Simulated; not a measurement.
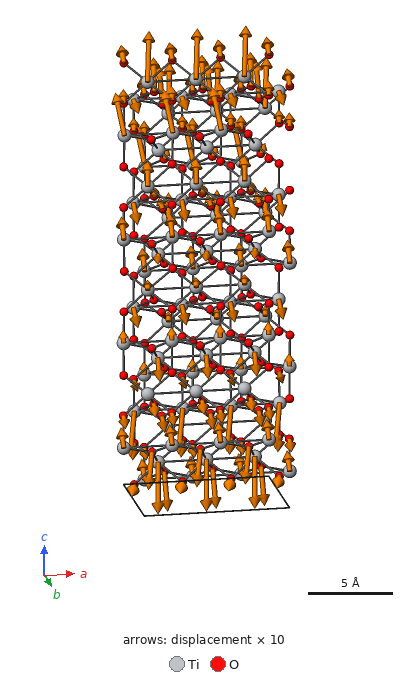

A relaxation of a slab of composition Ti16O32. The starting structure is drawn; orange arrows show the displacements, magnified 10 times.

Style: ball-and-stick. Shown: the 3 × 1 repeat of the cell, outlined in the plane, without the vacuum (origin shifted), from a free direction.

Method: DFT, PBEsol, PAW, plane waves. Settings: plane-wave cutoff 420 eV; k-point mesh 6 × 3 × 1; no spin polarisation; atoms relaxed in a fixed cell; force threshold 0.03 eV/Å; at most 80 steps.

> What did the optimiser do to the structure, and how much energy did it gain?

After 7 geometry steps the energy has fallen by 2.702 eV per cell of the calculation. Largest force component: 3 eV/Å at the start, 0.011 eV/Å at the end. The largest moves relative to the structure's centre, 0.33 Å, are those of Ti atoms. Largest moves by element: Ti 0.33 Å, O 0.24 Å. The lattice vectors keep their values. Among the contacts that change: O–Ti 2.014 → 1.793 Å, O–Ti 1.973 → 2.191 Å, O–Ti 1.940 → 2.138 Å, O–Ti 1.978 → 1.793 Å. Bond angles that change, for instance: Ti–O–Ti 97.2° → 108.2°, Ti–O–Ti 98.6° → 108.2°, Ti–O–Ti 98.5° → 89.4°.

Run time: the PBEsol relaxation behind this (48 atoms in its input) took 10 s of wall time on one NVIDIA GB200 GPU, with 8 threads of Arm Neoverse V2. Command: `dft run in.yaml --threads 8 --pin off --max-ram 118750MiB --runs-dir r --events-out ev --progress --plain --backend cuda --devices 0, --max-vram 170GiB`. The host was shared, so the time is rough. The program was a development build.
